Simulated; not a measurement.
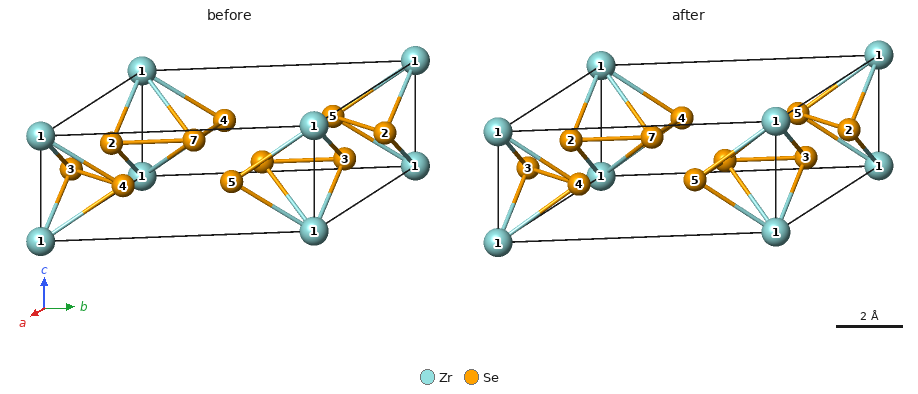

The structure of crystalline ZrSe₆ (a generated structure, set up in P6/mmm) before (left) and after (right) a relaxation, at one scale.

The picture is a ball-and-stick view of the cell of the calculation, seen slightly off an axis.

Theory: DFT PBE, scalar-relativistic, plane waves, PAW. Settings: plane-wave cutoff 420 eV; k-point mesh 6 × 6 × 12; occupations gaussian; smearing width 0.1 eV; no spin polarisation; cell and atoms relaxed; force threshold 0.01 eV/Å; at most 80 steps.

### Describe what moved and what it gained.

The largest moves relative to the cell, 0.088 Å, are those of Se atoms. Zr stays in place. The drawn cell changes as follows: a = b 8.389 → 8.528 Å (+1.7 %), c 3.309 → 3.475 Å (+5.0 %); the volume changes by +8.5 %. Near-neighbour distances that change, for instance: Zr–Zr 3.309 → 3.475 Å, Se–Se 2.529 → 2.483 Å, Se–Zr 3.022 → 3.030 Å. Among the angles between lasting bonds that change: Zr–Se–Zr 66.4° → 70.0°. The space group stays P6/mmm (No. 191). The energy falls by 7.2 meV per atom in 5 accepted moves (8 points after the start). The largest force component goes from 0.069 to 0.0001 eV/Å. Pressure: 0.30 GPa at the start and 0.01 GPa at the end. The line search rejected the trial steps at points 2, 6 of the run, counted from 0. The SCF was repeated once at an unchanged geometry on a basis and grid sized afresh for the cell, which shifted the energy by 0.1 meV per atom at most.

The PBE cell relaxation behind this (7 atoms in its input) took 9.3 min of wall time on one thread of Arm Neoverse V1, with a peak memory of 0.78 GiB. Launch command: `dft run input.yaml --threads 1 --pin off --max-ram 2048MiB --backend cpu --events-out ev --progress --plain --runs-dir out`. The host was shared, and the program was a development build.
